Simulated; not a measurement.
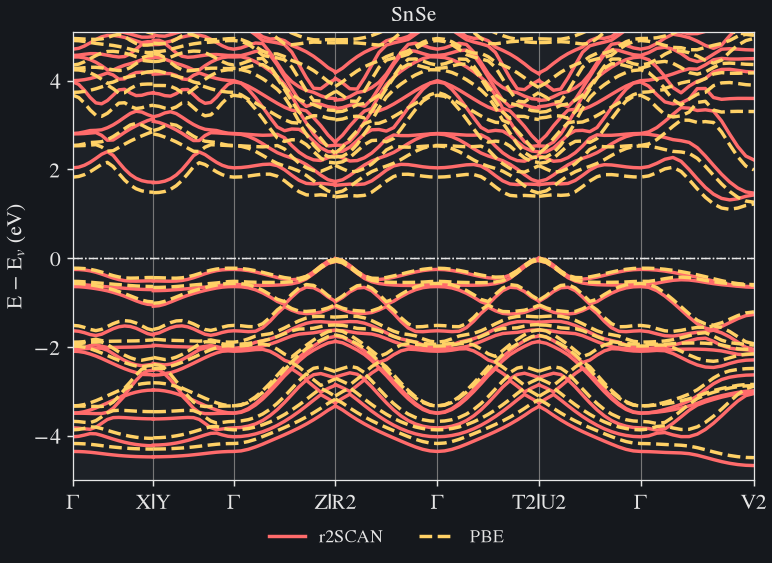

Band structures of SnSe, space group P1 (No. 1), 8 atoms in the cell, by two methods on the same cell. Each is counted from its own valence-band top.

How do the methods compare?

r2SCAN gives a gap of 1.31 eV along the path and PBE gives a gap of 1.10 eV along the path. Over the top 3 filled bands the two differ by 0.05 eV on average.

Settings. r2SCAN: DFT r2SCAN, scalar-relativistic, plane waves, PAW, no spin polarisation, 6×4×4 k mesh, 500 eV cutoff, Gaussian smearing of 0.02 eV. PBE: DFT PBE, scalar-relativistic, plane waves, PAW, no spin polarisation, 6×4×4 k mesh, 420 eV cutoff, Gaussian smearing of 0.02 eV.

The structure is an invented one, so it need not be a known or stable phase.

Wall-clock times with 8 atoms in the input: PBE single point, 3.1 min; r2SCAN single point, 4.7 min. They ran on 4 threads of Arm Neoverse V2. This isn't a like-for-like benchmark. The hosts were shared, and the program was a development build.
